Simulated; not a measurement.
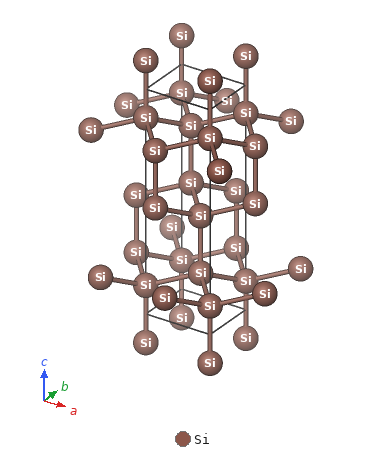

An orthographic ball-and-stick view of the structure, slightly off an axis. One conventional unit cell is framed, with atoms on its boundary repeated. Periodic images bonded to atoms of the box are shown as well.

Si, space group R-3m (No. 166), a = 4.033 Å, b = 4.033 Å, c = 9.270 Å, α = 90.00°, β = 90.00°, γ = 120.00°. The initial geometry was a structure type filled with this element by a generator (whether the element takes this form wasn't checked). The cell was then strained or its atoms displaced on purpose. It went into a calculation with the program.

This one geometry was computed with an electronic-structure code (DFT, plane waves, PAW) at three levels of theory: PBE, r2SCAN and HSE06. It was relaxed with r2SCAN and then strained.

> Which level gives the highest pressure at this volume, and what does that say about its equilibrium volume?

Highest: PBE (-4.7 GPa), which points to the largest equilibrium volume. Lowest, with the smallest volume: r2SCAN (-6.2 GPa) and HSE06 (-6.4 GPa). Levels within 0.5 GPa of each other can't be told apart.

> How does the band gap change with the level of theory?

PBE: a gap of 0.32 eV, indirect; r2SCAN: a gap of 0.48 eV, indirect; HSE06: a gap of 0.87 eV, indirect.

> Collect the results in a table.

| level | cutoff (eV) | k-mesh of the run's cell | gap (eV) | pressure (GPa) |
| --- | --- | --- | --- | --- |
| PBE | 420 | 8×8×8 | 0.32 | -4.7 |
| r2SCAN | 500 | 8×8×8 | 0.48 | -6.2 |
| HSE06 | 420 | 6×6×6 | 0.87 | -6.4 |

Gaps are taken on the k-mesh, the band path or extra points of each run.

Wall times with 2 atoms in the input: PBE single point, 0.64 s; r2SCAN single point, 1.4 s; HSE06 single point, 23 s. They ran on 4 threads (processor not recorded). This isn't a like-for-like benchmark. The program was a development build.
